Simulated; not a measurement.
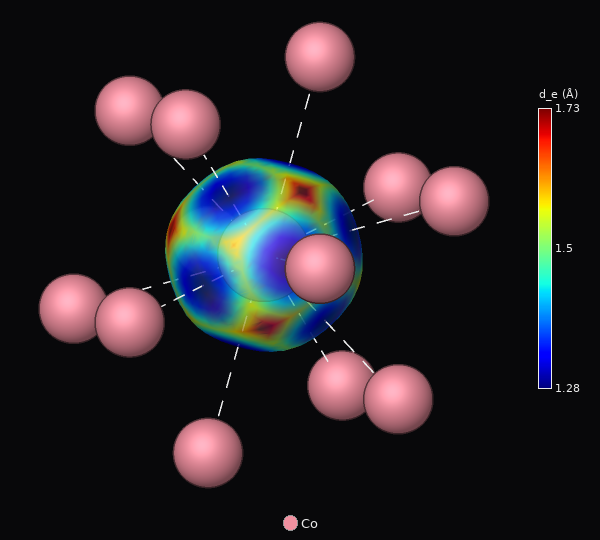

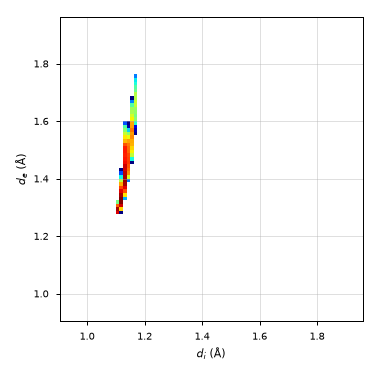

Hirshfeld surface computed for one Co atom in Co in space group Fm-3m, coloured by d_e. Dashed lines lead to the closest neighbours outside. The second picture is its fingerprint plot, coloured by area on a logarithmic scale (blue little, red much).

The surface is where the fragment's share of the procrystal density (the sum of the densities of spherically averaged neutral Hartree-Fock atoms) equals one half. d_i and d_e are the distances from the surface to the nearest nucleus inside and outside.

The cell is taken from the input geometry of an electronic-structure calculation (not necessarily at equilibrium); the starting structure was generated, so it need not be a known form of this composition.

```
CELL_PARAMETERS angstrom
3.37522 0.00000 0.00000
0.00000 3.37522 0.00000
0.00000 0.00000 3.37522
ATOMIC_POSITIONS crystal
Co 0.00000 0.00000 0.00000
Co 0.00000 0.50000 0.50000
Co 0.50000 0.00000 0.50000
Co 0.50000 0.50000 0.00000
```

Q: What is the shortest distance from the fragment to an atom outside it?

A: Co–Co, 2.39 Å.

Q: How is the surface shared among contacts (nearest atom inside ··· nearest atom outside)?

A: Co···Co 100 %. The surface faces 12 neighbours with more than 2 % of its area each: 12 Co.

Q: Give the size and shape of the surface.

A: It encloses about 6.1 Å³, has an area of about 16 Å² and a globularity of 1.00 (1 for a sphere).

Q: Where does the fingerprint reach closest to the origin?

A: The smallest d_i + d_e is about 2.4 Å, which belongs to the shortest contact, Co···Co at 2.39 Å; d_e runs from 1.28 to 1.73 Å.

Run time: the run behind this took 1.4 s on 2 threads of Intel Xeon Platinum 8559C (Emerald Rapids). The host was shared, so the time is rough. The program was a development build.
